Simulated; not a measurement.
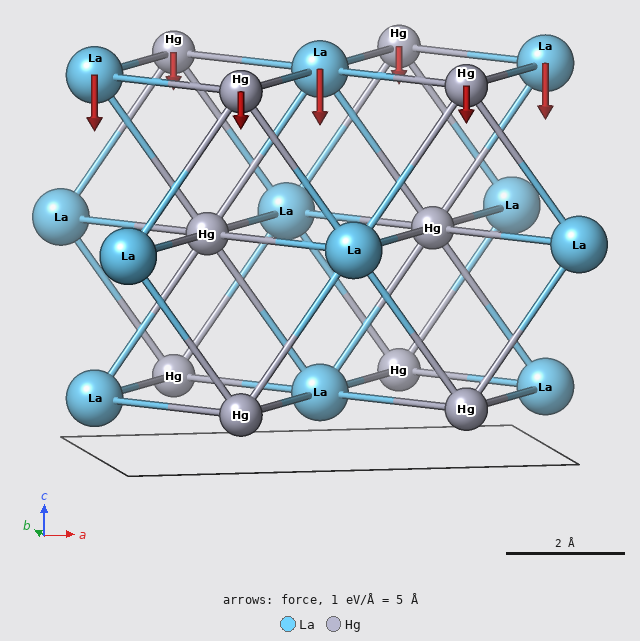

Starting geometry of a slab of composition LaHg (cut from the Pm-3m phase) with the computed forces as red arrows. Style: ball-and-stick. Shown: the 2 × 1 repeat of the cell, outlined in the plane, without the vacuum, slightly off an axis.

The slab is the (1 1 0) face of LaHg. 2 atoms are held fixed.

Theory: DFT PBE, scalar-relativistic, plane waves, PAW.

Input file:
```yaml
crystal:
  lattice:
    - [3.9147911587, 0.0, 0.0]
    - [0.0, 5.5363507506, 0.0]
    - [0.0, 0.0, 22.5363507506]
  atoms:
    - { symbol: La, position: [0.0, 0.5, 0.3771684286] }
    - { symbol: Hg, position: [0.5, 0.0, 0.3771684286] }
    - { symbol: La, position: [0.0, 0.0, 0.5] }
    - { symbol: Hg, position: [0.5, 0.5, 0.5] }
    - { symbol: La, position: [0.0, 0.5, 0.6228315714] }
    - { symbol: Hg, position: [0.5, 0.0, 0.6228315714] }
basis:
  ecutwfc: 420
kpoints:
  mp_grid: { grid: [7, 5, 1] }
hamiltonian:
  xc: pbe
scf:
  occupations: { method: gaussian, width: 0.1 }
output:
  forces: true
  eigenvalues: true
relax:
  adjacent_minimum: "off"
  f_tol: 0.03
  max_steps: 70
  constraints: [{ sites: [0, 1] }]
efield:
  axis: 3
  dipole_correction: true
  ramp_width: 0.04
```

Command:
```bash
dft run input.yaml --threads 4 --pin off --max-ram 7168MiB --backend cpu --events-out ev --progress --plain --runs-dir out
```

Question: What follows when this structure is relaxed?

Answer: It isn't relaxed: the largest force vector, on La5, is 0.20 eV/Å. The atoms end up moving mostly along the starting forces (cosine between the two patterns 0.88). After 2 geometry steps the energy has fallen by 31.7 meV per cell of the calculation. The largest force component goes from 0.2 to 0.007 eV/Å. The largest moves, 0.19 Å, are those of La5 and Hg6. La5 goes along the normal (−c). Largest moves by element: La 0.19 Å, Hg 0.19 Å. The lattice vectors keep their values. Near-neighbour distances that change, for instance: La1–Hg4 3.390 → 3.311 Å, Hg2–La3 3.390 → 3.315 Å.

Run time: the PBE relaxation behind this (6 atoms in its input) took 29 s on 4 threads of Arm Neoverse V2, with a peak memory of 1.1 GiB. The host was shared with other jobs. The program was a development build.
